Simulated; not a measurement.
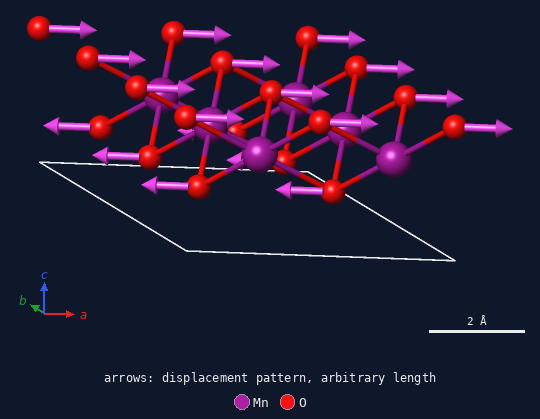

One vibrational mode of a free-standing layer of MnO2 (a generated structure) at the zone centre. The pink arrows give the relative displacements of the atoms. A ball-and-stick model of the 2 × 3 repeat of the cell, outlined in the plane, without the vacuum, seen slightly off an axis.

Level of theory: DFT PBE, scalar-relativistic, plane waves, PAW.

Input file:
```yaml
crystal:
  lattice:
    - [2.8766179753, 0.0, 0.0]
    - [-1.4383089877, 2.4912242436, 0.0]
    - [0.0, 0.0, 28.15681848]
  atoms:
    - { symbol: Mn, position: [0.6666666667, 0.3333333333, 0.3014276469], spin: 2.77 }
    - { symbol: O, position: [0.0, 0.0, 0.3353524897] }
    - { symbol: O, position: [0.3333333333, 0.6666666667, 0.2675028041] }
  periodic: [true, true, false]
basis:
  ecutwfc: 420
kpoints:
  mp_grid: { grid: [12, 12, 1] }
hamiltonian:
  xc: pbe
scf:
  occupations: { method: gaussian, width: 0.02 }
output:
  eigenvalues: true
  populations: true
magnetization:
  spin_polarized: true
phonons:
  method: dfpt
  eigenvectors: true
  qmesh: [3, 3, 1]
  temperatures: { t_max: 1000, t_step: 100 }
  qpath:
    path:
      - [[0.0, 0.0, 0.0], [0.5, 0.0, 0.0], [0.33333333, 0.33333333, 0.0], [0.0, 0.0, 0.0], [0.0, 0.0, 0.5], [0.5, 0.0, 0.5], [0.33333333, 0.33333333, 0.5], [0.0, 0.0, 0.5]]
      - [[0.5, 0.0, 0.5], [0.5, 0.0, 0.0]]
      - [[0.33333333, 0.33333333, 0.5], [0.33333333, 0.33333333, 0.0]]
    npoints: 8
```

Launched with:
```bash
dft run input.yaml --threads 1 --pin off --max-ram 2560MiB --backend cpu --events-out ev --progress --plain --runs-dir out
```

Frequencies are those without the non-analytic (LO–TO) term.

**Give the symmetry, activity and frequency of this mode.**

This is the E_g mode (doubly degenerate; one member of the set is drawn) at 494 cm⁻¹, optical level 2 of 4, counted from below, Raman-active by symmetry. The Mn atoms stay at rest; all motion is along a of the drawn cell; atoms of one kind move against one another, with no net shift of their sublattice; it stretches short Mn–O bonds (1.92 Å).

Cost: the PBE phonon run behind this needed 3.8 min (wall time) on one thread of AMD EPYC 9R45 (Zen 5), with a peak memory of 1.7 GiB. The host was shared, and the program was a development build.
